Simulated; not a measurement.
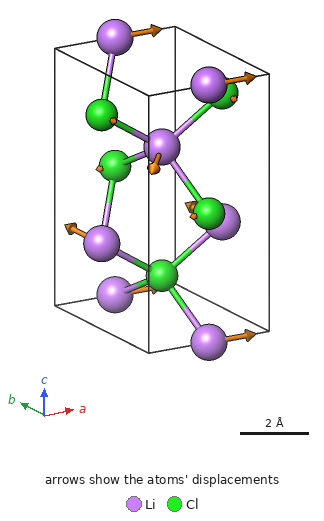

One vibrational mode of a crystal of LiCl (a generated structure) at the zone centre. Displacements are drawn as orange arrows; their common scale and sign are arbitrary. The picture is a ball-and-stick view of the cell of the calculation, seen from a free direction.

Computed with DFT PBE, scalar-relativistic, plane waves, PAW. Set-up: plane-wave cutoff 420 eV; k-point mesh 6 × 6 × 4; occupations fixed; no spin polarisation.

Frequencies are those without the non-analytic (LO–TO) term.

### Describe the mode and give its frequency.

This is the B₁ mode at 159 cm⁻¹, optical level 4 of 10, counted from below (1 lower level is imaginary, so the structure is unstable), silent by symmetry (neither infrared- nor Raman-active). Atoms of one kind move against one another, with no net shift of any sublattice; the kinetic energy is shared as Li 81 %, Cl 19 %.

Time and hardware: the PBE phonon run behind this took 85 s (wall time) on one thread of AMD EPYC 9R45 (Zen 5), with a peak memory of 1.1 GiB. The host was shared, and the program was a development build.
